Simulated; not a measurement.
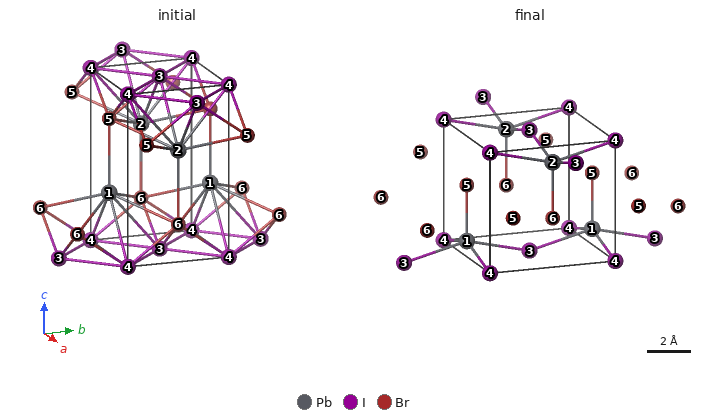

The structure of crystalline PbIBr (built on the LiBeP-129 type type) before (left) and after (right) a relaxation, at one scale.

Style: ball-and-stick. Shown: the cell of the calculation, slightly off an axis.

These are results of an electronic-structure code, DFT, PBEsol, plane waves, PAW, not measurements. Settings: plane-wave cutoff 420 eV; k-point mesh 4 × 4 × 4; occupations fermi dirac; smearing width 0.03 eV; no spin polarisation; cell and atoms relaxed; force threshold 0.01 eV/Å; at most 120 steps.

What changed between the two?

Answer. The energy falls by 971 meV per atom in 24 accepted moves (29 points after the start). The largest force component goes from 2.6 to 0.0015 eV/Å. The pressure goes from −1.60 to −0.01 GPa. The line search rejected the trial steps at points 14, 20, 26 of the run, counted from 0. At 2 points the geometry stayed and the basis and grid were re-selected for the new cell (energy shift of 14.3 meV per atom at most each time). The largest moves relative to the cell, 1.32 Å, are those of Pb1 and Pb2. Pb2 goes along +c. By element the largest moves are Pb 1.32 Å, Br 1.12 Å. I stays in place. Cell: a = b 5.098 → 6.337 Å (+24.3 %), c 8.471 → 5.927 Å (−30.0 %). Volume +8.1 %. Near-neighbour distances that change, for instance: Pb1–Br5 4.828 → 3.177 Å, Pb1–Br6 3.782 → 4.769 Å, Pb1–Br5 (another image) 3.642 → 2.750 Å, I3–I4 3.605 → 4.481 Å. New near contacts form: Pb1–Br5 (4.83 → 3.18 Å), Pb2–Br6 (4.83 → 3.18 Å). The space group stays P4/nmm (No. 129). Cost: 2.8 min on 2 threads of Arm Neoverse V1, with other jobs on the host, peak memory 0.6 GiB.
